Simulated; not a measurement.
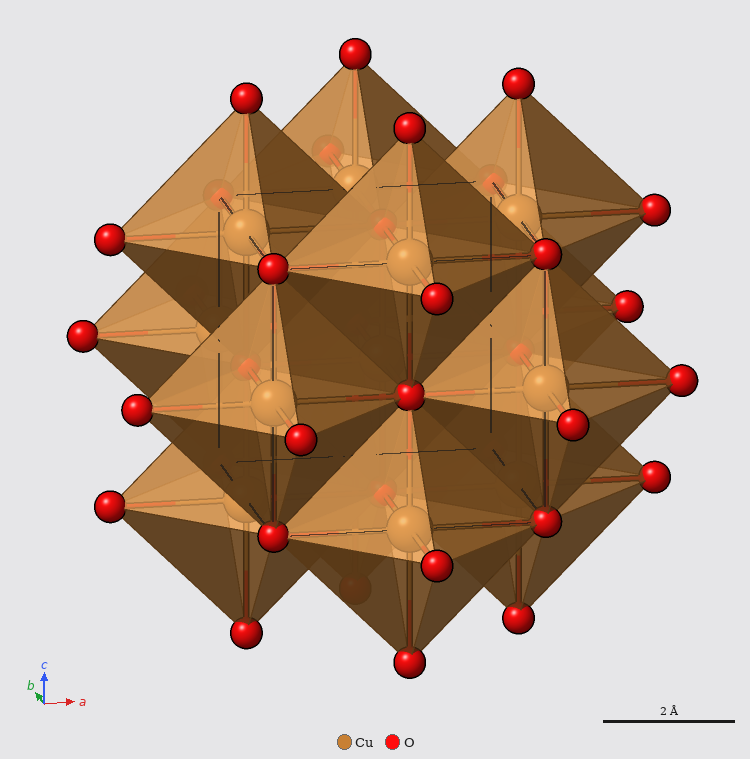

Polyhedral representation of a periodic structure, projected slightly off an axis. The wireframe shows the conventional unit cell. Some atoms of the next cells are drawn as well. Cell: a = 4.24 Å, b = 4.24 Å, c = 4.24 Å, α = 90.00°, β = 90.00°, γ = 90.00°.

The initial geometry was a structure type filled with these elements by a generator (whether the compound takes this form wasn't checked). Earlier steps of the study may have refined or changed the cell and positions. A calculation with the program used it as input.

Caption:

Answer. The formula is CuO. It is face-centred cubic, space group Fm-3m (No. 225). Type of structure: rock salt (NaCl type). Atoms per cell: 8 (4 Cu, 4 O). The polyhedra are CuO6 octahedra; they share corners and edges. Each Cu atom is coordinated by six O in an octahedral arrangement at about 2.1 Å. O is coordinated by six Cu in an octahedral arrangement at about 2.1 Å.

Theory: DFT PBE, scalar-relativistic, plane waves, PAW. Numerical settings: 420 eV cutoff, k-points about 0.12 Å⁻¹ apart, Gaussian smearing of 0.1 eV, no spin polarisation.

Predict the gap.

Answer. No gap: in this calculation bands cross the Fermi level.

How are the electrons shared out in a Bader analysis?

Answer. Cu +1.06 e; O -1.06 e.

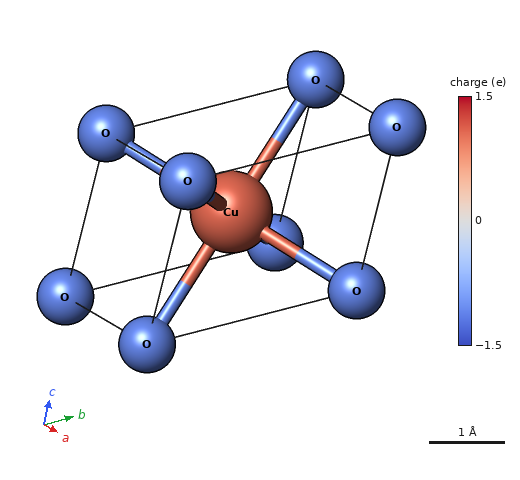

The atoms coloured by those charges. The run's cell of 2 atoms is drawn, so axes and origin can differ from the first picture.

Is this the optimised geometry for these settings?

Answer. Yes. All forces vanish to within 0.01 eV/Å. The pressure is 0.0 GPa, close to zero.

Time and hardware: the PBE single point behind this (2 atoms in its input) took 26 s (wall time) on one thread of Arm Neoverse V1, with a peak memory of 0.38 GiB. Command: `dft run input.yaml --threads 1 --pin off --max-ram 2048MiB --backend cpu --events-out ev --progress --plain --runs-dir out`. The host was shared, so the time is rough. The program was a development build.
